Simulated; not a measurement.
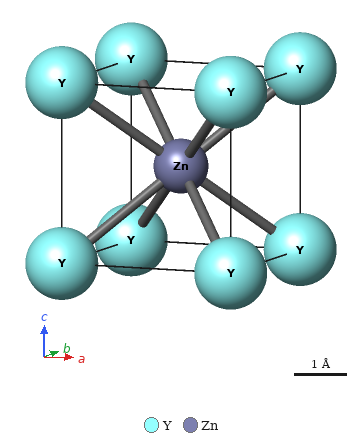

The structure (ball-and-stick view of the cell of the calculation, seen slightly off an axis). An atom can appear more than once, as a periodic image. Near neighbours in the periodic cell (some may lie outside the picture): Y has 8 Zn at 3.10 Å; Zn has 8 Y at 3.10 Å.

**Single-point calculation, with input and output: YZn**

- system: YZn (2 atoms in the cell)
- method: DFT, r2SCAN, plane waves, PAW, no spin polarisation

The structure was built on a prototype by a generator; it need not be a known phase. Some settings of this run were made unusual or wrong on purpose.

The input
```yaml
crystal:
  lattice:
    - [3.57699841, 0.0, 0.0]
    - [0.0, 3.57699841, 0.0]
    - [0.0, 0.0, 3.57699841]
  atoms:
    - { symbol: "Y", position: [0.0, 0.0, 0.0] }
    - { symbol: Zn, position: [0.5, 0.5, 0.5] }
basis:
  ecutwfc: 500
  ecutrho_ratio: 4
kpoints:
  mp_grid: { grid: [10, 10, 10] }
hamiltonian:
  xc: r2scan
scf:
  occupations: { method: gaussian, width: 0.05 }
  mixing: { algorithm: anderson, beta: 0.005, ndim: 1 }
  max_iter: 50
output:
  forces: true
  stress: true
```

Run on 4 threads of Arm Neoverse V1, 24 GiB of memory available, shared host.

Launch command:
```bash
dft run input.yaml --threads 4 --pin off --max-ram 9216MiB --backend cpu --events-out ev --progress --plain --runs-dir out
```

What the program printed
```
Engine: dft, aarch64-unknown-linux-gnu
Pseudopotentials: kind: paw
Pseudopotential: Y, paw, valence charge 11, recommended cutoff 500 eV (meta_gga), Y.paw
Pseudopotential: Zn, paw, valence charge 12, recommended cutoff 500 eV (meta_gga), Zn.paw
Functional definition: r2SCAN
  parameter k0 = 0.174
  parameter k1 = 0.065
  parameter a1 = 4.9479
  exchange = r2scan_x(k0 = k0, k1 = k1, a1 = a1)
  correlation = r2scan_c
Crystal: 2 atoms, lattice volume = 45.767 Å³
Basis set: ecut = 500 eV, 1189 PW (Γ), exchange–correlation on 108×108×108 points (64 copies of the dense FFT grid, shifted against one another)
Bands: 16, of which v1, the nominal top of the filled ones, is band 12 counted from 1 (11 counted from 0)
Symmetry: 48 space group operations
Space group: Pm-3m (ITA 221), of the structure as read, at distance tolerance 3.6e-5 Å
k-points: 56 of 1000
Non-local potential: Y, projectors of the file, l = 0: 3, l = 1: 2, l = 2: 2, l = 3: 1
Non-local potential: Zn, projectors of the file, l = 0: 2, l = 1: 2, l = 2: 3, l = 3: 1
PAW form: soft (Blöchl's): semilocal exchange-correlation on the pseudo side does not see the compensation charge
PAW frozen core: Y, regenerated for the run's functional (the file was generated under x = pbe(κ = 0.804, μ = 0.2195149727645171), c = pbe(β = 0.06672455060314922))
PAW frozen core: Zn, regenerated for the run's functional (the file was generated under x = pbe(κ = 0.804, μ = 0.2195149727645171), c = pbe(β = 0.06672455060314922))
PAW one-centre angular grid: Y, 590 points (default); XC on 160 Gauss nodes
PAW one-centre angular grid: Zn, 590 points (default); XC on 261 of its mesh's 2673 points in the sphere
Initial density: superposition of atomic densities (neutral atoms: chi_scale 0, normalization atom), corrected by the library's trained network
Initial wavefunctions: pseudopotential atomic-orbital guess
Functional: x = r2scan, c = r2scan; τ floored in thin density (d = 2e-4 eV/Å³)
SCF iter   1: F=—  HF=-7186.171691 eV  |F-HF|=—  |Δ(HF+E_count)|=         —  Δρ=1.31e-2  dr2=7.02e-2  dr2_τ=3.69e-3  ethr=1.77e-3  ⟨swp⟩=5.7  Hψ=4510  notcnv=0
preconditioner: auto → Kerker (q_TF=auto, 2.433 Å⁻¹)  [metal: Δε(μ)=0.013 eV  Ē_g=13.890 eV  σ=0.050 eV  W_gap=0.14  n_scr=6 (ndim 1)  ℏωp=25.2 eV  f_vac=0.000  D(μ)=3.06/eV (n_scr^D=26)]
SCF iter   2: F=—  HF=-7186.207351 eV  |F-HF|=—  |Δ(HF+E_count)|=   3.57e-2  Δρ=1.32e-2  dr2=7.75e-2  dr2_τ=2.11e-4  ethr=3.05e-4  ⟨swp⟩=2.0  Hψ=1573  notcnv=0  defer=14
SCF iter   3: F=—  HF=-7186.206918 eV  |F-HF|=—  |Δ(HF+E_count)|=   4.33e-4  Δρ=1.31e-2  dr2=7.62e-2  dr2_τ=2.74e-4  ethr=3.05e-4  ⟨swp⟩=1.0  Hψ=882  notcnv=0  defer=14
SCF iter   4: F=—  HF=-7186.206508 eV  |F-HF|=—  |Δ(HF+E_count)|=   4.09e-4  Δρ=1.30e-2  dr2=7.52e-2  dr2_τ=2.68e-4  ethr=3.05e-4  ⟨swp⟩=1.0  Hψ=882  notcnv=0  defer=14
SCF iter   5: F=—  HF=-7186.206123 eV  |F-HF|=—  |Δ(HF+E_count)|=   3.85e-4  Δρ=1.28e-2  dr2=7.41e-2  dr2_τ=2.66e-4  ethr=3.05e-4  ⟨swp⟩=1.0  Hψ=882  notcnv=0  defer=14
SCF iter   6: F=—  HF=-7186.205747 eV  |F-HF|=—  |Δ(HF+E_count)|=   3.76e-4  Δρ=1.27e-2  dr2=7.30e-2  dr2_τ=2.64e-4  ethr=3.05e-4  ⟨swp⟩=1.0  Hψ=882  notcnv=0  defer=14
SCF iter   7: F=—  HF=-7186.205380 eV  |F-HF|=—  |Δ(HF+E_count)|=   3.67e-4  Δρ=1.26e-2  dr2=7.20e-2  dr2_τ=2.62e-4  ethr=3.05e-4  ⟨swp⟩=1.0  Hψ=882  notcnv=0  defer=14
SCF iter   8: F=—  HF=-7186.205021 eV  |F-HF|=—  |Δ(HF+E_count)|=   3.58e-4  Δρ=1.25e-2  dr2=7.09e-2  dr2_τ=2.59e-4  ethr=3.05e-4  ⟨swp⟩=1.0  Hψ=882  notcnv=0  defer=14
SCF iter   9: F=—  HF=-7186.204672 eV  |F-HF|=—  |Δ(HF+E_count)|=   3.50e-4  Δρ=1.24e-2  dr2=6.99e-2  dr2_τ=2.58e-4  ethr=3.05e-4  ⟨swp⟩=1.0  Hψ=882  notcnv=0  defer=14
SCF iter  10: F=—  HF=-7186.204330 eV  |F-HF|=—  |Δ(HF+E_count)|=   3.41e-4  Δρ=1.23e-2  dr2=6.89e-2  dr2_τ=2.55e-4  ethr=3.04e-4  ⟨swp⟩=1.0  Hψ=882  notcnv=0  defer=14
SCF iter  11: F=—  HF=-7186.203996 eV  |F-HF|=—  |Δ(HF+E_count)|=   3.34e-4  Δρ=1.21e-2  dr2=6.80e-2  dr2_τ=2.53e-4  ethr=3.00e-4  ⟨swp⟩=1.0  Hψ=882  notcnv=0  defer=14
SCF iter  12: F=—  HF=-7186.203671 eV  |F-HF|=—  |Δ(HF+E_count)|=   3.25e-4  Δρ=1.20e-2  dr2=6.70e-2  dr2_τ=2.51e-4  ethr=2.96e-4  ⟨swp⟩=1.0  Hψ=882  notcnv=0  defer=14
SCF iter  13: F=—  HF=-7186.203353 eV  |F-HF|=—  |Δ(HF+E_count)|=   3.18e-4  Δρ=1.19e-2  dr2=6.61e-2  dr2_τ=2.49e-4  ethr=2.91e-4  ⟨swp⟩=1.0  Hψ=882  notcnv=0  defer=14
SCF iter  14: F=—  HF=-7186.203043 eV  |F-HF|=—  |Δ(HF+E_count)|=   3.10e-4  Δρ=1.18e-2  dr2=6.52e-2  dr2_τ=2.47e-4  ethr=2.87e-4  ⟨swp⟩=1.0  Hψ=882  notcnv=0  defer=14
SCF iter  15: F=—  HF=-7186.202740 eV  |F-HF|=—  |Δ(HF+E_count)|=   3.03e-4  Δρ=1.17e-2  dr2=6.42e-2  dr2_τ=2.45e-4  ethr=2.83e-4  ⟨swp⟩=1.0  Hψ=882  notcnv=0  defer=14
SCF iter  16: F=—  HF=-7186.202444 eV  |F-HF|=—  |Δ(HF+E_count)|=   2.96e-4  Δρ=1.16e-2  dr2=6.34e-2  dr2_τ=2.43e-4  ethr=2.79e-4  ⟨swp⟩=1.0  Hψ=882  notcnv=0  defer=14
SCF iter  17: F=—  HF=-7186.202155 eV  |F-HF|=—  |Δ(HF+E_count)|=   2.89e-4  Δρ=1.15e-2  dr2=6.25e-2  dr2_τ=2.41e-4  ethr=2.75e-4  ⟨swp⟩=1.0  Hψ=882  notcnv=0  defer=14
SCF iter  18: F=—  HF=-7186.201872 eV  |F-HF|=—  |Δ(HF+E_count)|=   2.82e-4  Δρ=1.14e-2  dr2=6.16e-2  dr2_τ=2.39e-4  ethr=2.72e-4  ⟨swp⟩=1.0  Hψ=882  notcnv=0  defer=14
SCF iter  19: F=—  HF=-7186.201596 eV  |F-HF|=—  |Δ(HF+E_count)|=   2.76e-4  Δρ=1.13e-2  dr2=6.08e-2  dr2_τ=2.37e-4  ethr=2.68e-4  ⟨swp⟩=1.0  Hψ=882  notcnv=0  defer=14
SCF iter  20: F=—  HF=-7186.201327 eV  |F-HF|=—  |Δ(HF+E_count)|=   2.69e-4  Δρ=1.12e-2  dr2=6.00e-2  dr2_τ=2.35e-4  ethr=2.64e-4  ⟨swp⟩=1.0  Hψ=882  notcnv=0  defer=14
SCF iter  21: F=—  HF=-7186.201064 eV  |F-HF|=—  |Δ(HF+E_count)|=   2.63e-4  Δρ=1.11e-2  dr2=5.92e-2  dr2_τ=2.33e-4  ethr=2.61e-4  ⟨swp⟩=1.0  Hψ=882  notcnv=0  defer=14
SCF iter  22: F=-7186.147890 eV  HF=-7186.200807 eV  |F-HF|=5.29e-2  |Δ(HF+E_count)|=   2.57e-4  Δρ=1.10e-2  dr2=5.84e-2  dr2_τ=2.31e-4  ethr=2.57e-4  ⟨swp⟩=1.0  Hψ=1106  notcnv=0  defer=14
SCF iter  23: F=-7186.148584 eV  HF=-7186.200555 eV  |F-HF|=5.20e-2  |Δ(HF+E_count)|=   2.51e-4  Δρ=1.09e-2  dr2=5.76e-2  dr2_τ=2.29e-4  ethr=2.54e-4  ⟨swp⟩=1.0  Hψ=1106  notcnv=0  defer=14
SCF iter  24: F=-7186.149263 eV  HF=-7186.200310 eV  |F-HF|=5.10e-2  |Δ(HF+E_count)|=   2.46e-4  Δρ=1.08e-2  dr2=5.68e-2  dr2_τ=2.27e-4  ethr=2.50e-4  ⟨swp⟩=1.0  Hψ=1106  notcnv=0  defer=14
SCF iter  25: F=-7186.149926 eV  HF=-7186.200069 eV  |F-HF|=5.01e-2  |Δ(HF+E_count)|=   2.40e-4  Δρ=1.07e-2  dr2=5.61e-2  dr2_τ=2.25e-4  ethr=2.47e-4  ⟨swp⟩=1.0  Hψ=1106  notcnv=0  defer=14
SCF iter  26: F=-7186.150574 eV  HF=-7186.199835 eV  |F-HF|=4.93e-2  |Δ(HF+E_count)|=   2.35e-4  Δρ=1.06e-2  dr2=5.53e-2  dr2_τ=2.24e-4  ethr=2.44e-4  ⟨swp⟩=1.0  Hψ=1106  notcnv=0  defer=14
SCF iter  27: F=-7186.151208 eV  HF=-7186.199606 eV  |F-HF|=4.84e-2  |Δ(HF+E_count)|=   2.29e-4  Δρ=1.05e-2  dr2=5.46e-2  dr2_τ=2.22e-4  ethr=2.41e-4  ⟨swp⟩=1.0  Hψ=1106  notcnv=0  defer=14
SCF iter  28: F=-7186.151827 eV  HF=-7186.199382 eV  |F-HF|=4.76e-2  |Δ(HF+E_count)|=   2.24e-4  Δρ=1.04e-2  dr2=5.39e-2  dr2_τ=2.20e-4  ethr=2.37e-4  ⟨swp⟩=1.0  Hψ=1106  notcnv=0  defer=14
SCF iter  29: F=-7186.152433 eV  HF=-7186.199162 eV  |F-HF|=4.67e-2  |Δ(HF+E_count)|=   2.19e-4  Δρ=1.03e-2  dr2=5.32e-2  dr2_τ=2.18e-4  ethr=2.34e-4  ⟨swp⟩=1.0  Hψ=1106  notcnv=0  defer=14
SCF iter  30: F=-7186.153025 eV  HF=-7186.198948 eV  |F-HF|=4.59e-2  |Δ(HF+E_count)|=   2.14e-4  Δρ=1.02e-2  dr2=5.25e-2  dr2_τ=2.17e-4  ethr=2.31e-4  ⟨swp⟩=1.0  Hψ=1106  notcnv=0  defer=14
SCF iter  31: F=-7186.153604 eV  HF=-7186.198739 eV  |F-HF|=4.51e-2  |Δ(HF+E_count)|=   2.09e-4  Δρ=1.02e-2  dr2=5.18e-2  dr2_τ=2.15e-4  ethr=2.28e-4  ⟨swp⟩=1.0  Hψ=1106  notcnv=0  defer=14
SCF iter  32: F=-7186.154172 eV  HF=-7186.198537 eV  |F-HF|=4.44e-2  |Δ(HF+E_count)|=   2.02e-4  Δρ=1.01e-2  dr2=5.11e-2  dr2_τ=2.13e-4  ethr=4.35e-6  ⟨swp⟩=1.0  Hψ=2002  notcnv=0
Mixer restart at iter 32: flushing history
iteration 32: the SCF's residuals had fallen too slowly under its mixing. It goes on by minimising its free energy, and can end on another state than longer mixing would; under `scf.algorithm: density_mixing` no SCF does so, but by `scf.convergence.dm_fallback`
SCF iter  33: F=—  HF=-7186.193167 eV  |F-HF|=—  |Δ(HF+E_count)|=   5.37e-3  Δρ=6.46e-3  dr2=1.65e-2  dr2_τ=6.97e-4  ethr=4.35e-6  ⟨swp⟩=3.3  Hψ=7998  notcnv=0
SCF iter  34: F=—  HF=-7186.185343 eV  |F-HF|=—  |Δ(HF+E_count)|=   7.82e-3  Δρ=5.12e-4  dr2=1.68e-4  dr2_τ=3.99e-5  ethr=4.35e-6  ⟨swp⟩=3.4  Hψ=4708  notcnv=0
SCF iter  35: F=—  HF=-7186.185274 eV  |F-HF|=—  |Δ(HF+E_count)|=   6.94e-5  Δρ=1.62e-5  dr2=1.87e-7  dr2_τ=3.08e-9  ethr=7.31e-7  ⟨swp⟩=2.6  Hψ=3714  notcnv=0
SCF iter  36: F=-7186.185274 eV  HF=-7186.185274 eV  |F-HF|=1.88e-8  |Δ(HF+E_count)|=   1.44e-8  Δρ=5.27e-6  dr2=1.26e-8  dr2_τ=2.52e-10  ethr=4.35e-10  ⟨swp⟩=3.0  Hψ=3387  notcnv=0
SCF iter  37: F=-7186.185274 eV  HF=-7186.185274 eV  |F-HF|=1.88e-8  |Δ(HF+E_count)|=  9.09e-12  Δρ=5.26e-6  dr2=1.26e-8  dr2_τ=2.52e-10  ethr=5.46e-11  ⟨swp⟩=2.5  Hψ=3409  notcnv=0
SCF 1 converged in 37 iterations: F = -7186.185274 eV  dr2 = 1.26e-8
  greatest PAW one-centre occupation: 0.996 electrons in one spin orbital (limit 2), on the Y atom at site 0 (counted from 0), in its partial waves of l = 0
```

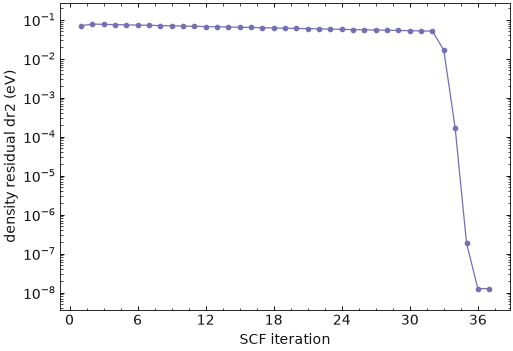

Convergence of the self-consistent field: density residual dr2 against the SCF iteration. The residual lingers near 0.06 from about step 1 to 32 before it falls again.

```
SCF converged after 37 iterations
Free energy (F): -7186.185274 eV
Harris-Foulkes:  -7186.185274 eV  (|F-HF|=1.88e-8)
Internal energy: -7186.181486 eV  (E = F + TS)
E sigma→0 (E₀):  -7186.183380 eV
Entropy (-TS):   -0.003788 eV (-1.894 meV/atom)
Fermi energy:    10.333093 eV
--- Per-component energies (eV) ---
  E_band       = -77.792141
  E_kinetic    = 434.822525
  E_local      = -2265.078937  (includes V_loc(G=0)·N_el)
  E_nonlocal   = 660.762952
  E_hartree    = 901.554939
  E_xc         = -292.831120
  E_vxc        = -277.260052  (∫ρ·V_xc dr)
  E_paw        = -4685.540489  (= ΣΔE_a)
  E_vpaw       = -449.616296  (= ΣTr[D̂ρ^β])
  E_aug_tail   = -0.000045  (compensation charges beyond the density's cutoff)
  E_vtau       = 15.463411  (kinetic-family band-sum trace: ∫τ·v_τ [+ j·A + Jᵃ·Aᵃ] dr)
  E_ewald      = -1939.534738
  E_core_change = -0.336572  (= ΣΔE_core)
  E_smearing   = -0.003788  (= −TS)
  E_closure    = -0.000000  (closes the sum)
  Σ components = -7186.185274   (vs F -7186.185274, Δ=0.00e0)
--- Forces (eV/Å), atoms counted from 1 ---
  atom   1  Y      0.00000000     0.00000000    -0.00000000
  atom   2  Zn     0.00000000     0.00000000     0.00000000
  max |Σ_I F_I| component: 2.79e-29 eV/Å
--- Stress (GPa, compression-positive) ---
       -0.633721      -0.000000       0.000000
        0.000000      -0.633721       0.000000
        0.000000       0.000000      -0.633721
  P = ⅓ Tr σ = -0.6337 GPa (-6.337 kbar)
--- Band table (eV; the first three rows and the last of 56) ---
  k-point 0: bands = ["-34.0528", "-13.2396", "-13.2396", "-13.2396", "2.9299", "3.0161", "3.0161", "3.2362", "3.2362", "3.2362", "10.4186", "10.4186", "14.8436", "14.8436", "14.8436", "15.1891"]
  k-point 1: bands = ["-34.0505", "-13.2732", "-13.2367", "-13.2367", "3.0226", "3.0303", "3.0878", "3.2327", "3.2327", "3.2381", "10.3577", "10.4604", "13.9708", "13.9708", "14.7562", "14.8556"]
  k-point 2: bands = ["-34.0445", "-13.3599", "-13.2291", "-13.2291", "3.0396", "3.0771", "3.2238", "3.2238", "3.2432", "3.5367", "9.9485", "10.5760", "13.1000", "13.1000", "14.3266", "14.8874"]
  k-point 55: bands = ["-33.9825", "-13.4798", "-13.4798", "-13.4798", "3.1305", "3.1305", "3.1305", "3.3689", "3.3689", "8.3177", "8.3177", "8.3177", "9.9090", "15.7616", "15.7616", "15.7616"]
```

Outcome

```json
{"quantity": "outcome", "value": "converged"}
{"quantity": "space group (tolerance 0.01 Å)", "value": "Pm-3m (221)"}
{"quantity": "electrons treated", "value": "23"}
{"quantity": "free energy", "value": "−7186.1853 eV"}
{"quantity": "Fermi energy", "value": "10.333 eV"}
{"quantity": "pressure", "value": "−0.63 GPa"}
{"quantity": "largest force (length of the vector)", "value": "under 0.001 eV/Å"}
{"quantity": "wall time", "value": "11 s (CPU time 42 s)"}
{"quantity": "peak memory", "value": "0.48 GiB"}
```

A setting was made wrong on purpose: mixing far too weak (`scf.mixing`). It hardly changed the energy here: the run converged to that of the sound run within 1 meV per atom.
